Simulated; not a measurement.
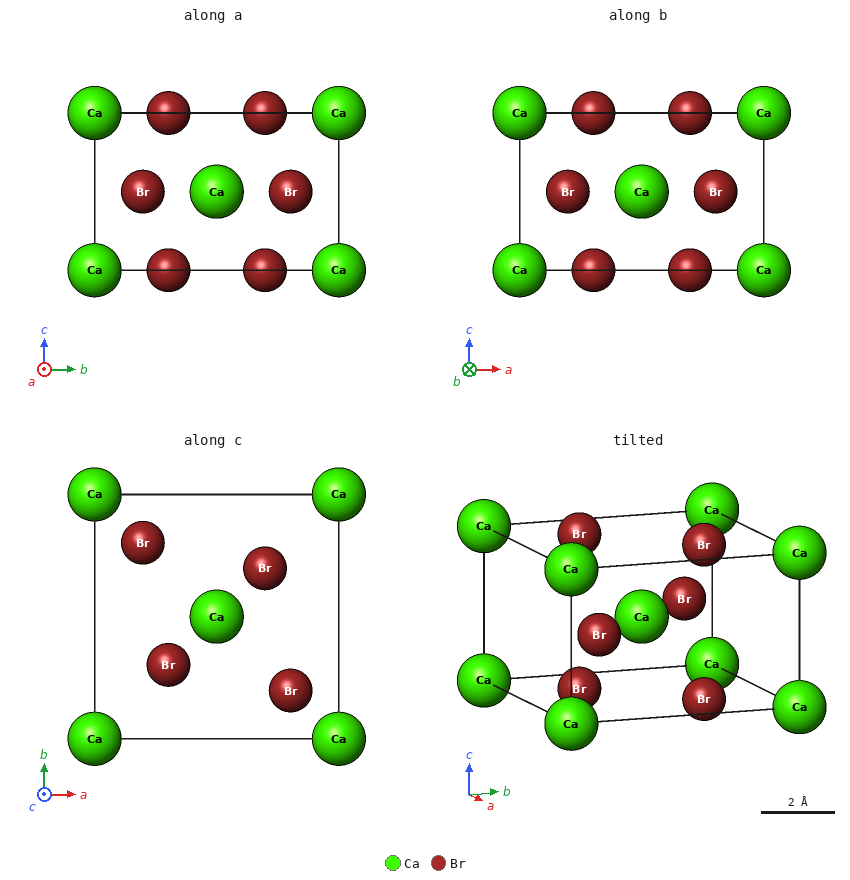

Crystal structure, spheres-only style, seen along the a axis, along the b axis, along the c axis and slightly off an axis. Thin lines show the conventional unit cell, with boundary atoms drawn in all their periodic places.

Lattice parameters: a = 6.730 Å, b = 6.730 Å, c = 4.330 Å, α = 90.00°, β = 90.00°, γ = 90.00°.

Question: Write down what is shown as a table of Wyckoff sites, with free fractional coordinates to two decimals.

Answer: Space group P4_2/mnm (No. 136).
| atom | site | x | y | z |
| --- | --- | --- | --- | --- |
| Ca | 2a | 0.00 | 0.00 | 0.00 |
| Br | 4f | 0.30 | 0.30 | 0.00 |

Starting structure: a structure type filled with these elements by a generator (whether the compound takes this form wasn't checked). The final geometry of a relaxation with the program, DFT, PBEsol, plane waves, PAW is shown.

Cost: the PBEsol relaxation behind this (6 atoms in its input) needed 42 s of wall time on 2 threads of Intel Xeon at 2.5 GHz (Skylake/Cascade Lake), with a peak memory of 0.52 GiB. The host was shared with other jobs. The program was a development build.
